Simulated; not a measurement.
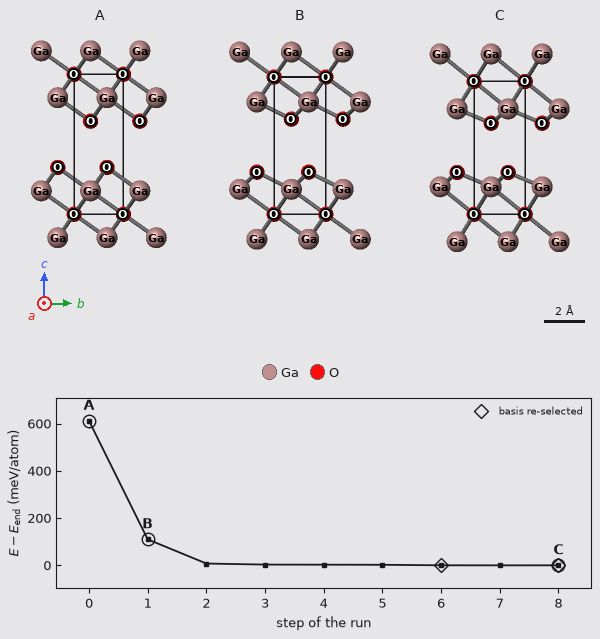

Frames of a relaxation of a crystal of Ga2O3 (a generated structure, set up in P-3m1) (coarse preliminary run), marked on the history of the run. A ball-and-stick model of the cell of the calculation, seen along the a axis.

The calculation used an electronic-structure code, DFT PBE+D3(BJ), scalar-relativistic, plane waves, PAW. (plane-wave cutoff 420 eV; k-point mesh 6 × 6 × 4; occupations gaussian; smearing width 0.1 eV; no spin polarisation; cell and atoms relaxed; force threshold 0.04 eV/Å; at most 70 steps)

Question: Describe the path.

Answer: The largest moves relative to the cell, 0.27 Å, are those of Ga atoms. Largest moves by element: Ga 0.27 Å, O 0.14 Å. The volume changes by +1.7 %, with a = b 2.913 → 3.015 Å (+3.5 %), c 7.167 → 6.802 Å (−5.1 %). Some distances before and after: Ga–O 2.066 → 1.889 Å, Ga–O 2.066 → 2.238 Å. Bond angles that change, for instance: Ga–O–Ga 89.7° → 105.9°, O–Ga–O 89.7° → 105.9°, O–Ga–O 180.0° → 163.9°. The space group stays P-3m1 (No. 164). Over 6 accepted moves (8 points after the start) the energy falls by 612 meV per atom. Largest force component: 8.3 eV/Å at the start, 0.017 eV/Å at the end. Pressure: 3.46 GPa at the start and 0.00 GPa at the end. The SCF was repeated twice at an unchanged geometry on a basis and grid sized afresh for the cell, which shifted the energy by 2.2 meV per atom at most. Cost: 41 s on 1 thread of Arm Neoverse N1, on a shared host, peak memory 0.34 GiB. Energy changes below include the shifts from bases selected anew. From step 0 to 1: O atoms move most (0.20 Å), volume +8.0 %, energy −502 meV per atom. From step 1 to 8: Ga atoms move most (0.17 Å), volume −5.8 %, energy −110 meV per atom.

```csv
step,"E − E(0), meV/atom","largest force component, eV/Å","pressure, GPa","volume, Å³/atom",note
0,0.00,8.2611,3.46,10.531,
1,-501.77,3.2795,-7.04,11.369,
2,-604.21,0.2546,-2.24,11.157,
3,-608.64,0.0798,0.21,10.813,
4,-609.02,0.0571,-0.33,10.807,
5,-609.47,0.0256,0.17,10.744,
6,-611.64,0.0299,0.46,10.744,"same geometry, new basis"
7,-611.88,0.0175,0.00,10.712,
8,-611.75,0.0172,0.00,10.712,"same geometry, new basis"
```
